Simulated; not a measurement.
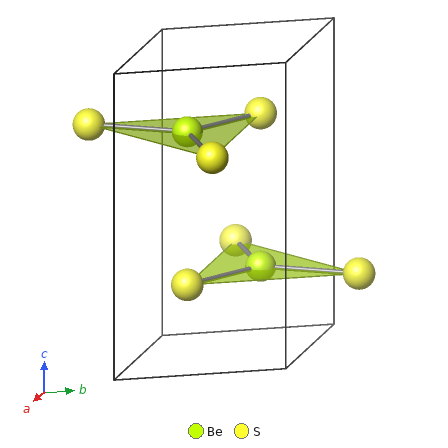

System: BeS, space group P6_3/mmc (No. 194) (cell built by us, not taken from a database). The picture shows the conventional cell.

Input file:
```
crystal:
  lattice:
    - [3.4713735135, 0.0, 0.0]
    - [-1.7356867568, 3.0062976487, 0.0]
    - [0.0, 0.0, 6.2147404015]
  atoms:
    - { symbol: Be, position: [0.3333333333, 0.6666666667, 0.25] }
    - { symbol: Be, position: [0.6666666667, 0.3333333333, 0.75] }
    - { symbol: S, position: [0.6666666667, 0.3333333333, 0.25] }
    - { symbol: S, position: [0.3333333333, 0.6666666667, 0.75] }
kpoints:
  mp_grid: { grid: [9, 9, 4] }
hamiltonian:
  xc: pbesol
scf:
  occupations: { method: fixed }
phonons:
  method: dfpt
  dielectric: true
  qpoints: [[0, 0, 0]]
  rigid_motions: translations
```

Run as:
```bash
dft run input.yaml --threads 2 --pin off --max-ram 2211MiB --backend cpu --events-out ev --progress --plain --runs-dir out
```

Calculation: perturbation theory at the zone centre of a relaxed insulator, optical modes (intensities summed over a level), dielectric tensors and Born charges, a negative frequency is imaginary, spin-unpolarised plane waves. Level: PBEsol.

```
            setting   value
periodic directions       3
         potentials     PAW
        wave cutoff  420 eV
             k mesh   9×9×4
```

Describe the result: the infrared spectrum of the zone-centre phonons.

Two modes are imaginary, the softest at 268.8i cm⁻¹, so the structure is dynamically unstable. The strongest infrared line is at 722.8 cm⁻¹, the only infrared-active level among the modes of real frequency.

```json
{"frequency (cm⁻¹)": "-268.8", "degeneracy": "1", "infrared ((debye/Å)²/amu)": "18.4"}
{"frequency (cm⁻¹)": "-167.4", "degeneracy": "1", "infrared ((debye/Å)²/amu)": "0"}
{"frequency (cm⁻¹)": "92.3", "degeneracy": "2", "infrared ((debye/Å)²/amu)": "0"}
{"frequency (cm⁻¹)": "188.3", "degeneracy": "1", "infrared ((debye/Å)²/amu)": "0"}
{"frequency (cm⁻¹)": "722.8", "degeneracy": "2", "infrared ((debye/Å)²/amu)": "48.6"}
{"frequency (cm⁻¹)": "724.7", "degeneracy": "2", "infrared ((debye/Å)²/amu)": "0"}
```

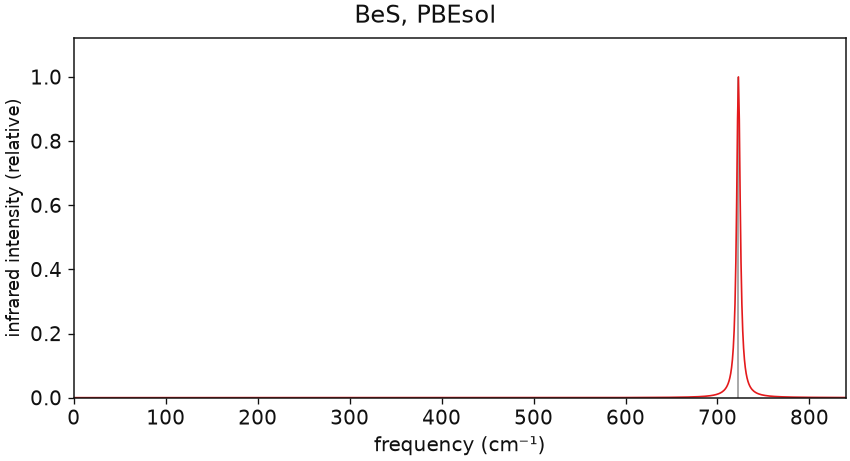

Lines are broadened by Lorentzians of 4.8 cm⁻¹ full width; the spectrum is scaled to its strongest line. These are zero-field (TO) frequencies; inactive modes don't show. Modes with imaginary frequency are left out of the spectrum.

Limits of the calculation: response not fully shown to be converged on the k mesh.

The PBEsol phonon run behind this took 87 s of wall time on 2 threads of AMD EPYC (Zen 3), with a peak memory of 0.65 GiB. The host was shared with other jobs. The program was a development build.
